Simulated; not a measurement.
## Two runs on Mn

System: Mn (Fd-3m, 2 atoms in the cell).
Method of run 1: DFT, BLYP, plane waves (420 eV) with PAW, scalar-relativistic, no spin polarisation.

Text and figures count atoms from 1; the logs count them from 0 in places.

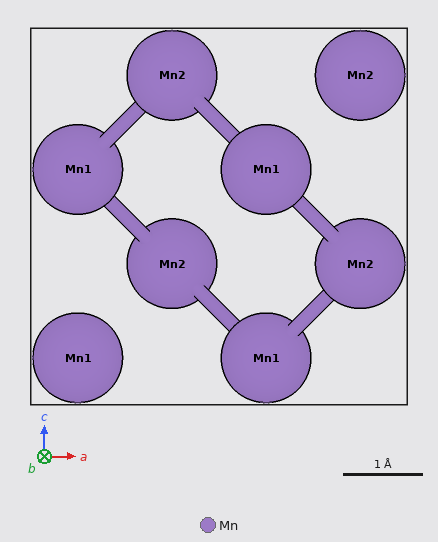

Figure 1. The structure (ball-and-stick view of the cell 4 times as large as that of the calculation, set on its symmetry axes, along the b axis; atoms are numbered from 1 in the order of the input). Near neighbours in the crystal (not all of them lie inside the picture): Mn has 4 Mn at 2.08 Å.

## Input file, run 1
```yaml
crystal:
  lattice:
    - [0.0, 2.4036100736, 2.4036100736]
    - [2.4036100736, 0.0, 2.4036100736]
    - [2.4036100736, 2.4036100736, 0.0]
  atoms:
    - { symbol: Mn, position: [0.125, 0.125, 0.125] }
    - { symbol: Mn, position: [0.875, 0.875, 0.875] }
hamiltonian:
  xc: blyp
  pseudopotentials:
    kind: paw
    paw:
      Mn: "pseudopotentials/Mn.paw"
basis:
  ecutwfc: 420
  fft_grid_basis: typed
kpoints:
  mp_grid: { grid: [12, 12, 12], shift: [0, 0, 0] }
magnetization:
  spin_polarized: false
scf:
  occupations: { method: fermi_dirac, width: 0.1 }
  lower_state_search: "off"
output:
  stress: true
```

Hardware: 2 threads of an Arm (aarch64) CPU, shared host.

## Output, shortened to warnings, some set-up lines, iterations and results (run 1)
```
Basis set: ecut = 420 eV, 537 PW (Γ), exchange–correlation on 48×48×48 points (8 copies of the dense FFT grid, shifted against one another)
Symmetry: 48 space group operations
k-points: 72 of 1728
Initial density: superposition of atomic densities (neutral atoms: chi_scale 0, normalization atom), corrected by the library's trained network
[...]
SCF iter   1: F=—  HF=-7809.962666 eV  |F-HF|=—  |Δ(HF+E_count)|=         —  Δρ=3.13e-2  dr2=2.63e-1  ethr=1.77e-3  ⟨swp⟩=3.1  Hψ=5133  notcnv=0
SCF iter   2: F=—  HF=-7809.915274 eV  |F-HF|=—  |Δ(HF+E_count)|=   4.74e-2  Δρ=1.09e-2  dr2=4.35e-2  ethr=8.76e-4  ⟨swp⟩=2.0  Hψ=2147  notcnv=0
SCF iter   3: F=—  HF=-7809.904324 eV  |F-HF|=—  |Δ(HF+E_count)|=   1.10e-2  Δρ=4.22e-3  dr2=6.94e-3  ethr=1.45e-4  ⟨swp⟩=1.9  Hψ=1579  notcnv=0
SCF iter   4: F=—  HF=-7809.902707 eV  |F-HF|=—  |Δ(HF+E_count)|=   1.62e-3  Δρ=1.57e-3  dr2=3.96e-4  ethr=2.31e-5  ⟨swp⟩=2.0  Hψ=1943  notcnv=0
SCF iter   5: F=—  HF=-7809.902724 eV  |F-HF|=—  |Δ(HF+E_count)|=   1.61e-5  Δρ=3.33e-4  dr2=3.32e-5  ethr=1.32e-6  ⟨swp⟩=2.4  Hψ=2272  notcnv=0
SCF iter   6: F=—  HF=-7809.902741 eV  |F-HF|=—  |Δ(HF+E_count)|=   1.71e-5  Δρ=1.03e-4  dr2=2.53e-6  ethr=1.11e-7  ⟨swp⟩=2.1  Hψ=1771  notcnv=0
SCF iter   7: F=—  HF=-7809.902742 eV  |F-HF|=—  |Δ(HF+E_count)|=   1.70e-6  Δρ=2.72e-5  dr2=1.24e-7  ethr=8.43e-9  ⟨swp⟩=2.0  Hψ=1961  notcnv=0
SCF iter   8: F=-7809.902742 eV  HF=-7809.902742 eV  |F-HF|=5.64e-9  |Δ(HF+E_count)|=   1.38e-7  Δρ=3.01e-6  dr2=1.34e-9  ethr=3.33e-10  ⟨swp⟩=4.0  Hψ=4935  notcnv=0
SCF 1 converged in 8 iterations: F = -7809.902742 eV  dr2 = 1.34e-9
SCF converged after 8 iterations
Free energy (F): -7809.902742 eV
Harris-Foulkes:  -7809.902742 eV  (|F-HF|=5.64e-9)
Internal energy: -7809.835553 eV  (E = F + TS)
E sigma→0 (E₀):  -7809.869148 eV
Entropy (-TS):   -0.067190 eV (-33.595 meV/atom)
Fermi energy:    15.117853 eV
--- Per-component energies (eV) ---
  E_band       = -457.343514
  E_kinetic    = 624.599452
  E_local      = -4201.907267  (includes V_loc(G=0)·N_el)
  E_nonlocal   = 481.487899
  E_hartree    = 1763.026689
  E_xc         = -226.992798
  E_vxc        = -289.879853  (∫ρ·V_xc dr)
  E_paw        = -2619.536158  (= ΣΔE_a)
  E_vpaw       = -597.696572  (= ΣTr[D̂ρ^β])
  E_aug_tail   = -0.000020  (compensation charges beyond the density's cutoff)
  E_ewald      = -3630.538115
  E_core_change = 0.024765  (= ΣΔE_core)
  E_smearing   = -0.067190  (= −TS)
  E_closure    = -0.000000  (closes the sum)
  Σ components = -7809.902742   (vs F -7809.902742, Δ=0.00e0)
--- Stress (GPa, compression-positive) ---
       21.823356      -0.000000      -0.000000
        0.000000      21.823356       0.000000
       -0.000000      -0.000000      21.823356
  P = ⅓ Tr σ = 21.8234 GPa (218.234 kbar)
```

For run 2 the input was changed thus:
```diff
-    - [0.0, 2.4036100736, 2.4036100736]
-    - [2.4036100736, 0.0, 2.4036100736]
-    - [2.4036100736, 2.4036100736, 0.0]
+    - [0.0, 2.4743447089, 2.4743447089]
+    - [2.4743447089, 0.0, 2.4743447089]
+    - [2.4743447089, 2.4743447089, 0.0]
```

What does this change do to the results?

With the same functional and potentials, run 2 lies 104.4 meV per atom lower. The pressure goes from 21.82 to 5.81 GPa. The volume per atom goes from 13.89 to 15.15 Å³. The SCF takes 7 iterations against 8. The plane waves at Γ go from 537 to 609.

## Output, shortened to warnings, some set-up lines, iterations and results (run 2)
```
Basis set: ecut = 420 eV, 609 PW (Γ), exchange–correlation on 48×48×48 points (8 copies of the dense FFT grid, shifted against one another)
Symmetry: 48 space group operations
k-points: 72 of 1728
Initial density: superposition of atomic densities (neutral atoms: chi_scale 0, normalization atom), corrected by the library's trained network
[...]
SCF iter   1: F=—  HF=-7810.148914 eV  |F-HF|=—  |Δ(HF+E_count)|=         —  Δρ=2.49e-2  dr2=1.78e-1  ethr=1.77e-3  ⟨swp⟩=3.1  Hψ=5150  notcnv=0
SCF iter   2: F=—  HF=-7810.117644 eV  |F-HF|=—  |Δ(HF+E_count)|=   3.13e-2  Δρ=7.59e-3  dr2=2.34e-2  ethr=5.94e-4  ⟨swp⟩=2.0  Hψ=2146  notcnv=0
SCF iter   3: F=—  HF=-7810.112487 eV  |F-HF|=—  |Δ(HF+E_count)|=   5.16e-3  Δρ=3.21e-3  dr2=4.43e-3  ethr=7.81e-5  ⟨swp⟩=1.8  Hψ=1544  notcnv=0
SCF iter   4: F=—  HF=-7810.111565 eV  |F-HF|=—  |Δ(HF+E_count)|=   9.22e-4  Δρ=1.15e-3  dr2=2.37e-4  ethr=1.48e-5  ⟨swp⟩=2.0  Hψ=1888  notcnv=0
SCF iter   5: F=—  HF=-7810.111576 eV  |F-HF|=—  |Δ(HF+E_count)|=   1.10e-5  Δρ=2.58e-4  dr2=2.37e-5  ethr=7.89e-7  ⟨swp⟩=2.3  Hψ=2085  notcnv=0
SCF iter   6: F=—  HF=-7810.111580 eV  |F-HF|=—  |Δ(HF+E_count)|=   3.94e-6  Δρ=6.95e-5  dr2=1.22e-6  ethr=7.90e-8  ⟨swp⟩=2.0  Hψ=1865  notcnv=0
SCF iter   7: F=-7810.111581 eV  HF=-7810.111581 eV  |F-HF|=6.95e-8  |Δ(HF+E_count)|=   1.12e-6  Δρ=2.10e-5  dr2=8.59e-8  ethr=3.33e-10  ⟨swp⟩=3.5  Hψ=5835  notcnv=0
SCF 1 converged in 7 iterations: F = -7810.111581 eV  dr2 = 8.59e-8
SCF converged after 7 iterations
Free energy (F): -7810.111581 eV
Harris-Foulkes:  -7810.111581 eV  (|F-HF|=6.95e-8)
Internal energy: -7810.041284 eV  (E = F + TS)
E sigma→0 (E₀):  -7810.076433 eV
Entropy (-TS):   -0.070297 eV (-35.149 meV/atom)
Fermi energy:    13.520961 eV
--- Per-component energies (eV) ---
  E_band       = -502.343059
  E_kinetic    = 620.043884
  E_local      = -4360.420318  (includes V_loc(G=0)·N_el)
  E_nonlocal   = 480.226544
  E_hartree    = 1820.988072
  E_xc         = -225.619829
  E_vxc        = -287.980552  (∫ρ·V_xc dr)
  E_paw        = -2618.533256  (= ΣΔE_a)
  E_vpaw       = -596.206819  (= ΣTr[D̂ρ^β])
  E_aug_tail   = -0.000020  (compensation charges beyond the density's cutoff)
  E_ewald      = -3526.751125
  E_core_change = 0.024765  (= ΣΔE_core)
  E_smearing   = -0.070297  (= −TS)
  E_closure    = -0.000000  (closes the sum)
  Σ components = -7810.111581   (vs F -7810.111581, Δ=0.00e0)
--- Stress (GPa, compression-positive) ---
        5.810139      -0.000000      -0.000000
       -0.000000       5.810139       0.000000
        0.000000       0.000000       5.810139
  P = ⅓ Tr σ = 5.8101 GPa (58.101 kbar)
```

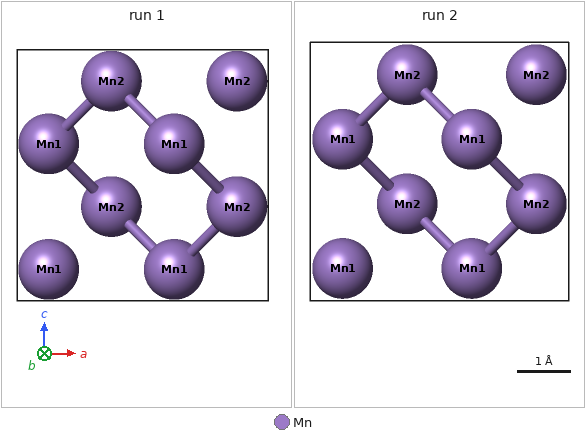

Figure 2. The two input geometries at one scale (ball-and-stick view of the cell 4 times as large as that of the calculation, set on its symmetry axes, along the b axis). The atoms keep their places relative to the cell (all moves are under 0.005 Å). Cell: a = b = c 4.807 → 4.949 Å (+2.9 %). Volume +9.1 %. Among the contacts that change: Mn1–Mn2 2.082 → 2.143 Å.

## The two runs side by side

| quantity | run 1 | run 2 |
| --- | --- | --- |
| outcome | converged | converged |
| free energy per atom (eV) | −3904.9514 | −3905.0558 |
| energy per atom, smearing taken to zero (eV) | −3904.9346 | −3905.0382 |
| pressure (GPa) | 21.82 | 5.81 |
| volume per atom (Å³) | 13.89 | 15.15 |
| SCF iterations | 8 | 7 |
| irreducible k-points | 72 | 72 |
| plane waves at Γ | 537 | 609 |
| wall time (shared host) | 1.4 s | 1.4 s |

For both runs: The run has no spin polarisation, so a magnetic state may lie lower. For run 1: The cell is under a pressure of 22 GPa at this level, so it is not at its volume of zero pressure. For run 2: The cell is under a pressure of 5.8 GPa at this level, so it is not at its volume of zero pressure.
